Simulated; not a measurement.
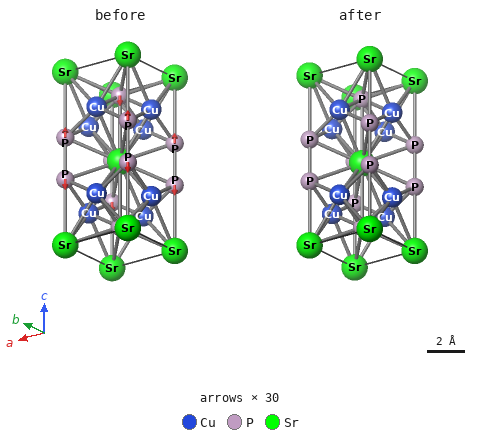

The structure of a crystal of SrCu2P2 (a generated structure, set up in I4/mmm) before (left) and after (right) a relaxation, at one scale. The red arrows give the displacements (the part carried along by the change of the cell is left out), magnified 30 times.

The picture is a ball-and-stick view of the conventional cell (2 times the calculation's cell), seen from a free direction. Lengths and directions refer to the drawn axes.

The start is a swapped structure.

Theory: DFT, PAW plane waves, PBE. Settings: plane-wave cutoff 420 eV; k-point mesh 7 × 7 × 7; occupations fermi dirac; smearing width 0.1 eV; no spin polarisation; cell and atoms relaxed; force threshold 0.03 eV/Å; at most 60 steps.

Summarise the run.

The largest moves relative to the cell, 0.021 Å, are those of P atoms. Cu and Sr stay in place. Cell: a = b 4.290 → 4.121 Å (−3.9 %), c 10.213 → 10.014 Å (−2.0 %). Volume −9.5 %. Among the contacts that change: P–Sr 3.275 → 3.164 Å, P–Sr 3.871 → 3.774 Å, Cu–P 2.517 → 2.421 Å, Cu–Sr 3.335 → 3.242 Å. The space group stays I4/mmm (No. 139). Over 5 accepted moves (6 points after the start) the energy falls by 0.228 eV per cell of the calculation. The largest force component goes from 0.34 to 0.00043 eV/Å. The pressure goes from −6.91 to 0.01 GPa. At 1 point the geometry stayed and the basis and grid were re-selected for the new cell (energy shift of 2.6 meV per cell of the calculation at most each time).

Timing: the run behind this (5 atoms in its input) took 96 s of wall time on 2 threads (processor not recorded). The command was `dft run input.yaml --threads 2 --pin off --max-ram 2560MiB --backend cpu --events-out ev --progress --plain --runs-dir out`. The program was a development build.
